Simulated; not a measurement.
System: NiTe₂.

```
CELL_PARAMETERS angstrom
5.24174 0.00000 0.00000
0.00000 5.24174 0.00000
0.00000 0.00000 9.56141
ATOMIC_POSITIONS crystal
Ni 0.00000 0.50000 0.25000
Ni 0.50000 0.00000 0.75000
Ni 0.00000 0.00000 0.00000
Ni 0.50000 0.50000 0.50000
Te 0.50000 0.00000 0.48201
Te 0.00000 0.50000 0.98201
Te 0.00000 0.00000 0.73201
Te 0.50000 0.50000 0.23201
Te 0.00000 0.00000 0.26799
Te 0.50000 0.50000 0.76799
Te 0.50000 0.00000 0.01799
Te 0.00000 0.50000 0.51799
```

Space group I4₁/amd; started from the anatase prototype, which need not be the ambient phase; computed without spin polarisation.

The calculation used an electronic-structure code, DFT, r2SCAN+rVV10, plane waves, PAW.

> What will maps of the valence pseudo-density and electron localisation function show?

Ni–Te (2.56 Å): the density is about 0.45 e/Å³ at the midpoint; the ELF reaches about 0.60 near the midpoint.

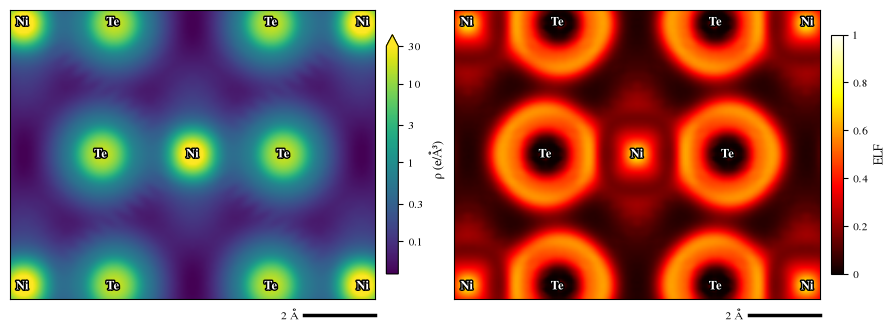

Computed valence pseudo-density and electron localisation function on the (110) plane of the conventional cell, in this order. 

In a PAW calculation such maps are meaningful between the atoms, not at the nuclei.

The r2SCAN+rVV10 single point behind this (6 atoms in its input) took 99 s of wall time on 2 threads of Intel Xeon at 2.5 GHz (Skylake/Cascade Lake), with a peak memory of 1.2 GiB. Command: `dft run input.yaml --threads 2 --pin off --max-ram 2211MiB --backend cpu --events-out ev --progress --plain --runs-dir out`. The host was shared, and the program was a development build.
